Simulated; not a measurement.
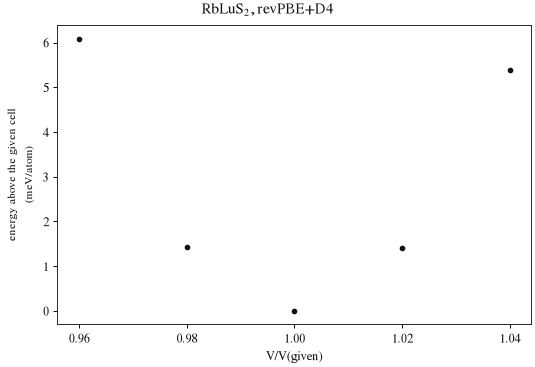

The figure shows the energy above the given cell against V/V(given) for RbLuS₂, space group R-3m (No. 166) (cell built by us, not taken from a database).

Structure:
```yaml
crystal:
  lattice:
    - [1.98275, 1.14474, 7.68002]
    - [-1.98275, 1.14474, 7.68002]
    - [0.00000, -2.28949, 7.68002]
  atoms:
    - { symbol: Rb, position: [0.50000, 0.50000, 0.50000] }
    - { symbol: Lu, position: [0.00000, 0.00000, 0.00000] }
    - { symbol: S, position: [0.27050, 0.27050, 0.27050] }
    - { symbol: S, position: [0.72950, 0.72950, 0.72950] }
```

How it was computed, with an electronic-structure code: plane-wave density functional theory, PAW datasets, Gaussian smearing 0.05 eV: equation of state, the given zero-pressure cell scaled in volume with shape and atoms relaxed (as far as symmetry leaves them free). Level: revPBE with D4, no spin polarisation. The state reached is without moments.

exact exchange fraction 0; fraction rule fixed; exchange screening 0 1/Å; wave cutoff 420 eV; k mesh 8×8×8.

V(given) is 26.15 Å³/atom.

From this curve and the settings, what does the calculation give for the pressure at the same points?

The pressure falls from 1.94 GPa at V/V(given) 0.96 to −1.58 GPa at 1.04, and changes sign near 1.00.

```json
{"V/V(given)": "0.96", "pressure (GPa)": "1.94"}
{"V/V(given)": "0.98", "pressure (GPa)": "0.91"}
{"V/V(given)": "1.00", "pressure (GPa)": "-0.01"}
{"V/V(given)": "1.02", "pressure (GPa)": "-0.84"}
{"V/V(given)": "1.04", "pressure (GPa)": "-1.58"}
```

Note: no spin-orbit coupling, which matters for these elements.

Run times: 5 of the runs behind this (inputs of 4 atoms) took 24 to 26 s of wall time each (median 25 s), on 4 threads of Arm Neoverse N1. Launch command: `dft run input.yaml --threads 4 --pin off --max-ram 6144MiB --backend cpu --events-out ev --progress --plain --runs-dir out`. The hosts were shared with other jobs. The program was a development build.
